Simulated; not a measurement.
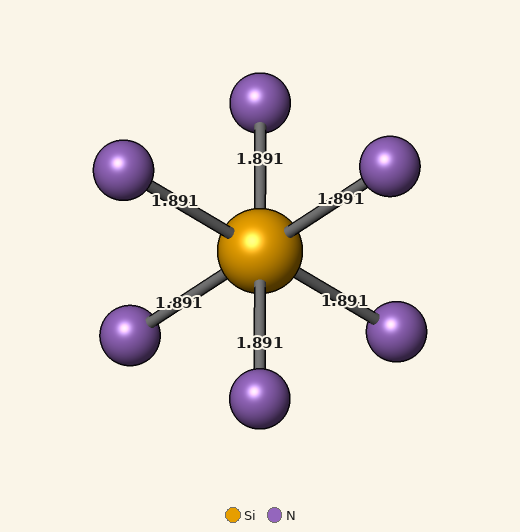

The surroundings of site Si2 (at 0.125, 0.875, 0.375) in Si3N4 (Fd-3m), with bond lengths in Å.

The cell is taken from the end point of a relaxation with the program, DFT PBE, scalar-relativistic, plane waves, PAW; the starting structure was generated, so it need not be a known form of this composition.

```xyz
56
Lattice="7.7888 0.0000 0.0000 0.0000 7.7888 0.0000 0.0000 0.0000 7.7888" Properties=species:S:1:pos:R:3 pbc="T T T"
Si    1.9472    1.9472    1.9472
Si    3.8944    0.0000    3.8944
Si    0.9736    6.8152    2.9208
Si    2.9208    6.8152    0.9736
Si    2.9208    4.8680    2.9208
Si    0.9736    4.8680    0.9736
N     1.0316    6.7572    1.0316
N     2.9789    2.9789    2.9789
N     6.7572    1.0316    1.0316
N     0.9156    0.9156    2.9789
N     0.9156    2.9789    0.9156
N     4.9261    1.0316    2.8628
N     2.9789    0.9156    0.9156
N     2.8628    6.7572    2.8628
Si    1.9472    5.8416    5.8416
Si    3.8944    3.8944    0.0000
Si    0.9736    2.9208    6.8152
Si    2.9208    2.9208    4.8680
Si    2.9208    0.9736    6.8152
Si    0.9736    0.9736    4.8680
N     1.0316    2.8628    4.9261
N     2.9789    6.8733    6.8733
N     6.7572    4.9261    4.9261
N     0.9156    4.8100    6.8733
N     0.9156    6.8733    4.8100
N     4.9261    4.9261    6.7572
N     2.9789    4.8100    4.8100
N     2.8628    2.8628    6.7572
Si    5.8416    1.9472    5.8416
Si    0.0000    0.0000    0.0000
Si    4.8680    6.8152    6.8152
Si    6.8152    6.8152    4.8680
Si    6.8152    4.8680    6.8152
Si    4.8680    4.8680    4.8680
N     4.9261    6.7572    4.9261
N     6.8733    2.9789    6.8733
N     2.8628    1.0316    4.9261
N     4.8100    0.9156    6.8733
N     4.8100    2.9789    4.8100
N     1.0316    1.0316    6.7572
N     6.8733    0.9156    4.8100
N     6.7572    6.7572    6.7572
Si    5.8416    5.8416    1.9472
Si    0.0000    3.8944    3.8944
Si    4.8680    2.9208    2.9208
Si    6.8152    2.9208    0.9736
Si    6.8152    0.9736    2.9208
Si    4.8680    0.9736    0.9736
N     4.9261    2.8628    1.0316
N     6.8733    6.8733    2.9789
N     2.8628    4.9261    1.0316
N     4.8100    4.8100    2.9789
N     4.8100    6.8733    0.9156
N     1.0316    4.9261    2.8628
N     6.8733    4.8100    0.9156
N     6.7572    2.8628    2.8628
```

Bond valence s = exp((R0 − d)/b), R0 fitted to published crystal structures with b = 0.37 Å; R0 in Å: Si4+–N 1.740.

> Calculate the bond-valence sum of Si2 from the bonds drawn.

6 × 0.665 = 3.99 v.u., against a formal valence of 4: a close match.

> And over the whole structure?

```tsv
site	x, y, z	formal valence	bond-valence sum	difference
Si1	0.250, 0.250, 0.250	+4	3.75	-0.25
Si2	0.125, 0.875, 0.375	+4	4.11	0.11
N1	0.132, 0.868, 0.132	−3	2.99	-0.01
```

These sums include all anions within 5 Å. The global instability index (root mean square of the differences over all atoms) is 0.11 v.u.: moderate strain, common in real structures. Cells relaxed with PBE tend to have slightly long bonds, which would lower such sums; a cell held at other lengths needn't follow.

Time and hardware: the PBE cell relaxation behind this (14 atoms in its input) took 19 s (wall time) on one thread of Arm Neoverse V1, with a peak memory of 0.4 GiB. The command was `dft run input.yaml --threads 1 --pin off --max-ram 2560MiB --backend cpu --events-out ev --progress --plain --runs-dir out`. The host was shared with other jobs. The program was a development build.
